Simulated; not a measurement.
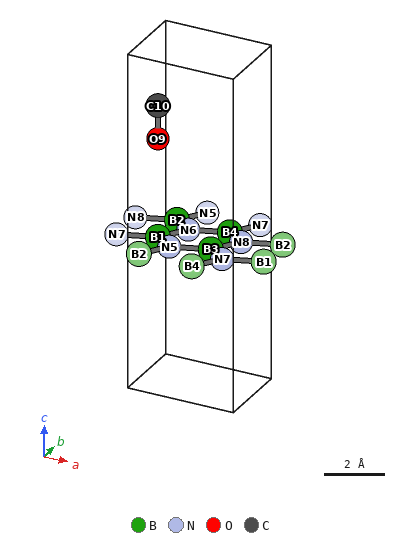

**Figure 1.** The structure (ball-and-stick view of the cell of the calculation, with the vacuum cut short, seen slightly off an axis; neighbours outside the cell are drawn fainter; atoms are numbered from 1 in the order of the input). An atom can appear more than once, as a periodic image. Near neighbours in the periodic cell (some may lie outside the picture): B has 3 N at 1.45 Å; N has 3 B at 1.45 Å; O has 1 C at 1.15 Å; C has 1 O at 1.15 Å.

B4CN4O: single-point calculation

System: B4CN4O (slab, 10 atoms in the cell).
Method: DFT, PBE, dispersion d3bj, plane waves, PAW, PAW set soft_1.

The run did not end well. Figures and captions count atoms from 1; the log counts them from 0 in places.

**Log**
```
Engine: dft, aarch64-unknown-linux-gnu
Pseudopotentials: kind: paw
Pseudopotential: B, paw, valence charge 3, recommended cutoff 420 eV (normal), [file]
Pseudopotential: N, paw, valence charge 5, recommended cutoff 420 eV (normal), [file]
Pseudopotential: O, paw, valence charge 6, recommended cutoff 420 eV (normal), [file]
Pseudopotential: C, paw, valence charge 4, recommended cutoff 420 eV (normal), [file]
Functional definition: PBE
  parameter kappa = 0.804
  parameter beta = 0.06672455060314922
  exchange = pbe_x(kappa = kappa, mu = beta*pi^2/3)
  correlation = pbe_c(beta = beta)
Crystal: 10 atoms, lattice volume = 404.251 Å³
Basis set: ecut = 420 eV, 7939 PW (Γ), exchange–correlation on 72×72×250 points (8 copies of the dense FFT grid, shifted against one another)
Bands: 38, of which v1, the nominal top of the filled ones, is band 21 counted from 1 (20 counted from 0)
Symmetry: 1 space group operations
k-points: 20 of 36 (time reversal used)
Non-local potential: B, projectors of the file, l = 0: 2, l = 1: 2, l = 2: 1
Non-local potential: N, projectors of the file, l = 0: 2, l = 1: 2, l = 2: 1
Non-local potential: O, projectors of the file, l = 0: 2, l = 1: 2, l = 2: 1
Non-local potential: C, projectors of the file, l = 0: 2, l = 1: 2, l = 2: 1
PAW form: soft (Blöchl's): semilocal exchange-correlation on the pseudo side does not see the compensation charge
PAW one-centre angular grid: B, 110 points (default); XC on 64 Gauss nodes
PAW one-centre angular grid: N, 110 points (default); XC on 64 Gauss nodes
PAW one-centre angular grid: O, 110 points (default); XC on 64 Gauss nodes
PAW one-centre angular grid: C, 110 points (default); XC on 64 Gauss nodes
Starting moments: Σ|m| = 14 μB on 10 of 10 sites
Initial wavefunctions: pseudopotential atomic-orbital guess
Functional: x = pbe(κ = 0.804, μ = 0.2195149727645171), c = pbe(β = 0.06672455060314922)
SCF iter   1: F=—  HF=-2983.903292 eV  |F-HF|=—  |Δ(HF+E_count)|=         —  Δρ=8.32e-2 (↑7.79e-2 ↓8.32e-2)  dr2=2.23e1  dr2_m=1.89e1  M=0.000 μB ∫|m|=1.578 μB  β_m=0.30  ethr=3.10e-3  p=-0.001 e·Å  D=-4.56e-4 V/Å  ΔV_dip=0.01 eV  dr2_dipole=3.31e-4  V_vac-E_F(+/−)=7.07/7.06 eV  ⟨swp⟩=6.8  Hψ=7656  notcnv=0  defer=61
efield: sawtooth ramp at fractional position 0.8183 (placed from the atoms, in the widest stretch of the axis that holds none; the zero of the levels goes with the place), width 0.0400; the density the first Hamiltonian is built on has a dipole p = -0.001 e·Å; the dipole correction subtracts the counter field D = -4.56e-4 V/Å, which shifts the + side's vacuum level by +0.01 eV against the − side's; the planar-averaged density in the ramp window peaks in size at 4.1e-6 e/Å³
preconditioner: auto → Resta (q_TF=auto, 1.871 Å⁻¹)  ε∞=1.5  [insulator: Δε(μ)=3.151 eV  Ē_g=15.777 eV  σ=0.050 eV  W_gap=1.00  n_scr=52 (ndim 8)  ℏωp=11.1 eV  f_vac=0.642  D(μ)=0.00/eV (n_scr^D=0)  ε∞_Penn≈1.5  vacuum switching on, ρ_ref=1.8e-2 e/Å³]
spin=Collinear: Resta preconditioning applied to the charge; magnetization (m = ρ↑ − ρ↓) channel mixes plain (no charge-response kernel on spin).
SCF iter   2: F=—  HF=-2983.302004 eV  |F-HF|=—  |Δ(HF+E_count)|=   6.01e-1  Δρ=5.57e-2 (↑5.38e-2 ↓5.57e-2)  dr2=4.69e0  dr2_m=9.90e0  M=0.000 μB ∫|m|=1.284 μB  β_m=0.30  ethr=3.10e-3  p=0.004 e·Å  D=1.98e-3 V/Å  ΔV_dip=-0.04 eV  dr2_dipole=8.42e-4  V_vac-E_F(+/−)=6.29/6.33 eV  ⟨swp⟩=3.0  Hψ=3015  notcnv=0  defer=448  κ⁻¹=1.0e0(r=1)
SCF iter   3: F=—  HF=-2984.522908 eV  |F-HF|=—  |Δ(HF+E_count)|=    1.22e0  Δρ=3.93e-2 (↑3.82e-2 ↓3.93e-2)  dr2=8.46e-1  dr2_m=5.25e0  M=0.000 μB ∫|m|=1.020 μB  β_m=0.30  ethr=3.10e-3  p=-0.024 e·Å  D=-1.07e-2 V/Å  ΔV_dip=0.20 eV  dr2_dipole=1.83e-6  V_vac-E_F(+/−)=5.26/5.06 eV  ⟨swp⟩=2.8  Hψ=2955  notcnv=0  defer=388  κ⁻¹=3.3e-2(r=2)
SCF iter   4: F=—  HF=-2985.610878 eV  |F-HF|=—  |Δ(HF+E_count)|=    1.09e0  Δρ=2.80e-2 (↑2.80e-2 ↓2.71e-2)  dr2=3.79e-2  dr2_m=2.79e0  M=0.000 μB ∫|m|=0.798 μB  β_m=0.30  ethr=2.01e-3  p=-0.031 e·Å  D=-1.39e-2 V/Å  ΔV_dip=0.26 eV  dr2_dipole=1.55e-5  V_vac-E_F(+/−)=4.71/4.45 eV  ⟨swp⟩=3.6  Hψ=3011  notcnv=0  defer=377  κ⁻¹=6.1e-3(r=3)
SCF iter   5: F=—  HF=-2986.288288 eV  |F-HF|=—  |Δ(HF+E_count)|=   6.77e-1  Δρ=2.02e-2 (↑2.02e-2 ↓2.01e-2)  dr2=9.65e-3  dr2_m=1.50e0  M=0.000 μB ∫|m|=0.625 μB  β_m=0.30  ethr=9.02e-5  p=-0.034 e·Å  D=-1.53e-2 V/Å  ΔV_dip=0.28 eV  dr2_dipole=4.31e-5  V_vac-E_F(+/−)=4.62/4.34 eV  ⟨swp⟩=2.6  Hψ=2593  notcnv=0  defer=385  κ⁻¹=2.8e-4(r=4)
SCF iter   6: F=—  HF=-2986.644510 eV  |F-HF|=—  |Δ(HF+E_count)|=   3.56e-1  Δρ=1.49e-2 (↑1.49e-2 ↓1.48e-2)  dr2=1.18e-3  dr2_m=8.15e-1  M=0.000 μB ∫|m|=0.494 μB  β_m=0.30  ethr=2.30e-5  p=-0.027 e·Å  D=-1.19e-2 V/Å  ΔV_dip=0.22 eV  dr2_dipole=1.74e-5  V_vac-E_F(+/−)=4.53/4.30 eV  ⟨swp⟩=2.2  Hψ=2398  notcnv=0  defer=385  κ⁻¹=3.6e-5(r=5)
SCF iter   7: F=—  HF=-2986.831120 eV  |F-HF|=—  |Δ(HF+E_count)|=   1.87e-1  Δρ=1.11e-2 (↑1.09e-2 ↓1.11e-2)  dr2=5.49e-4  dr2_m=4.48e-1  M=0.000 μB ∫|m|=0.390 μB  β_m=0.30  ethr=2.80e-6  p=-0.029 e·Å  D=-1.30e-2 V/Å  ΔV_dip=0.24 eV  dr2_dipole=7.02e-6  V_vac-E_F(+/−)=4.51/4.27 eV  ⟨swp⟩=3.1  Hψ=3068  notcnv=0  defer=385
Mixer restart at iter 7: flushing history
spin-set hold released at iteration 7 (site moments contracting): the magnetisation degrees of freedom join the quasi-Newton model from the next iteration; the mixer history was flushed
SCF iter   8: F=—  HF=-2986.931224 eV  |F-HF|=—  |Δ(HF+E_count)|=   1.00e-1  Δρ=8.20e-3 (↑8.17e-3 ↓8.20e-3)  dr2=8.93e-5  dr2_m=2.48e-1  M=0.000 μB ∫|m|=0.309 μB  β_m=0.65  ethr=1.31e-6  p=-0.028 e·Å  D=-1.24e-2 V/Å  ΔV_dip=0.23 eV  dr2_dipole=2.04e-8  V_vac-E_F(+/−)=4.48/4.25 eV  ⟨swp⟩=3.5  Hψ=2663  notcnv=0  defer=385
density mixer auto → msr1: gapped (density of states about μ 0.01 of a free-electron gas's, 52 screened modes)
SCF iter   9: F=—  HF=-2987.054709 eV  |F-HF|=—  |Δ(HF+E_count)|=   1.23e-1  Δρ=1.15e-3 (↑3.96e-4 ↓1.15e-3)  dr2=5.17e-3  dr2_m=1.57e-3  M=0.000 μB ∫|m|=0.047 μB  β_m=0.64  ethr=2.13e-7  p=-0.032 e·Å  D=-1.42e-2 V/Å  ΔV_dip=0.26 eV  dr2_dipole=1.19e-4  V_vac-E_F(+/−)=4.45/4.19 eV  ⟨swp⟩=4.1  Hψ=3879  notcnv=0  defer=385
SCF iter  10: F=—  HF=-2987.055251 eV  |F-HF|=—  |Δ(HF+E_count)|=   5.42e-4  Δρ=8.24e-4 (↑8.24e-4 ↓2.90e-4)  dr2=3.13e-3  dr2_m=7.12e-4  M=0.000 μB ∫|m|=0.032 μB  β_m=0.61  ethr=2.13e-7  p=-0.023 e·Å  D=-1.04e-2 V/Å  ΔV_dip=0.19 eV  dr2_dipole=7.30e-5  V_vac-E_F(+/−)=4.40/4.21 eV  ⟨swp⟩=3.0  Hψ=3222  notcnv=0  defer=393
SCF iter  11: F=—  HF=-2987.055269 eV  |F-HF|=—  |Δ(HF+E_count)|=   1.79e-5  Δρ=3.20e-4 (↑3.20e-4 ↓1.63e-4)  dr2=1.42e-4  dr2_m=2.06e-4  M=0.000 μB ∫|m|=0.017 μB  β_m=0.81  ethr=2.13e-7  p=-0.026 e·Å  D=-1.17e-2 V/Å  ΔV_dip=0.22 eV  dr2_dipole=3.11e-6  V_vac-E_F(+/−)=4.42/4.20 eV  ⟨swp⟩=3.0  Hψ=2398  notcnv=0  defer=393
SCF iter  12: F=—  HF=-2987.055463 eV  |F-HF|=—  |Δ(HF+E_count)|=   1.94e-4  Δρ=9.25e-5 (↑9.25e-5 ↓5.66e-5)  dr2=3.24e-5  dr2_m=1.43e-5  M=0.000 μB ∫|m|=0.004 μB  β_m=0.67  ethr=2.13e-7  p=-0.027 e·Å  D=-1.20e-2 V/Å  ΔV_dip=0.22 eV  dr2_dipole=2.29e-7  V_vac-E_F(+/−)=4.42/4.19 eV  ⟨swp⟩=2.0  Hψ=1990  notcnv=0  defer=393
SCF iter  13: F=—  HF=-2987.055469 eV  |F-HF|=—  |Δ(HF+E_count)|=   5.83e-6  Δρ=2.05e-5 (↑2.05e-5 ↓1.70e-5)  dr2=4.66e-7  dr2_m=1.22e-6  M=0.000 μB ∫|m|=0.001 μB  β_m=0.82  ethr=7.73e-8  p=-0.027 e·Å  D=-1.21e-2 V/Å  ΔV_dip=0.22 eV  dr2_dipole=4.80e-9  V_vac-E_F(+/−)=4.42/4.19 eV  ⟨swp⟩=2.0  Hψ=1963  notcnv=0  defer=393
SCF iter  14: F=—  HF=-2987.055471 eV  |F-HF|=—  |Δ(HF+E_count)|=   1.58e-6  Δρ=7.40e-6 (↑7.40e-6 ↓6.22e-6)  dr2=6.78e-7  dr2_m=4.84e-8  M=0.000 μB ∫|m|=0.000 μB  β_m=0.66  ethr=1.11e-9  p=-0.027 e·Å  D=-1.21e-2 V/Å  ΔV_dip=0.22 eV  dr2_dipole=1.70e-11  V_vac-E_F(+/−)=4.42/4.19 eV  ⟨swp⟩=3.9  Hψ=2519  notcnv=0  defer=393
```

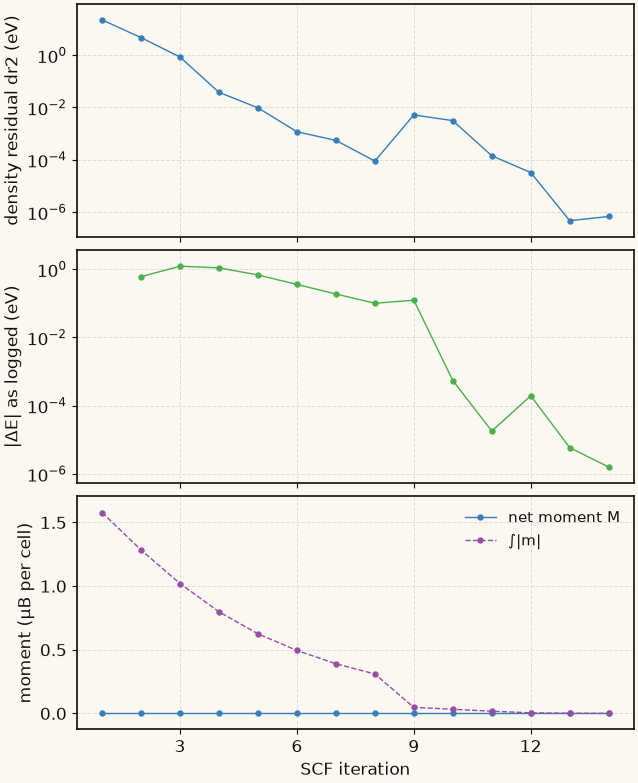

**Figure 2.** Convergence of the self-consistent field: density residual dr2, size of the energy change and magnetic moment against the SCF iteration. The run ended after 14 iterations. The net moment stays at 0.0 μB per cell, and ∫|m| falls to zero.

```
Error: SIGTERM received: cancelled by the caller after 14 completed SCF iterations
```

The run was set up as follows.

**The input**
```yaml
crystal:
  lattice:
    - [5.016356561, -1.0e-10, 0.0]
    - [-2.5081782804, 4.3442922163, 0.0]
    - [0.0, 0.0, 18.55]
  atoms:
    - { symbol: B, position: [0.1666666667, 0.3333333333, 0.2156334232], spin: 0.5 }
    - { symbol: B, position: [0.1666666667, 0.8333333333, 0.2156334232], spin: -0.5 }
    - { symbol: B, position: [0.6666666667, 0.3333333333, 0.2156334232], spin: -2.0 }
    - { symbol: B, position: [0.6666666667, 0.8333333333, 0.2156334232], spin: 0.5 }
    - { symbol: "N", position: [0.3333333333, 0.1666666667, 0.2156334232], spin: -1.0 }
    - { symbol: "N", position: [0.3333333333, 0.6666666667, 0.2156334232], spin: 0.5 }
    - { symbol: "N", position: [0.8333333333, 0.1666666667, 0.2156334232], spin: 1.0 }
    - { symbol: "N", position: [0.8333333333, 0.6666666667, 0.2156334232], spin: -2.0 }
    - { symbol: O, position: [0.1666666667, 0.3333333333, 0.3989218329], spin: 4.0 }
    - { symbol: C, position: [0.1666666667, 0.3333333333, 0.460916442], spin: 2.0 }
kpoints:
  mp_grid: { grid: [6, 6, 1] }
hamiltonian:
  xc: pbe
  pseudopotentials: { kind: paw, paw: { folder: soft_1 } }
  dispersion: d3bj
scf:
  occupations: { method: gaussian, width: 0.05 }
  initial_density: { chi_scale: 0.0 }
output:
  forces: true
  eigenvalues: true
efield:
  axis: 3
  dipole_correction: true
  ramp_width: 0.04
magnetization:
  spin_polarized: true
```

Command:
```bash
dft run input.yaml --threads 1 --pin off --max-ram 3072MiB --backend cpu --events-out ev --progress --plain --runs-dir out
```

**What the run reported**

- outcome: stopped at the time limit
- hardware: 1 thread of Arm Neoverse V2, 24 GiB of memory available, shared host
- wall time: 47 s
- peak memory: 0.8 GiB

**What went wrong**

Settings chosen away from the usual ones: scf.initial_density.chi_scale set to 0.0; magnetization set to {"spin_polarized": true}; basis.ecutwfc removed. The run was cut off by its time limit, so the output is incomplete.
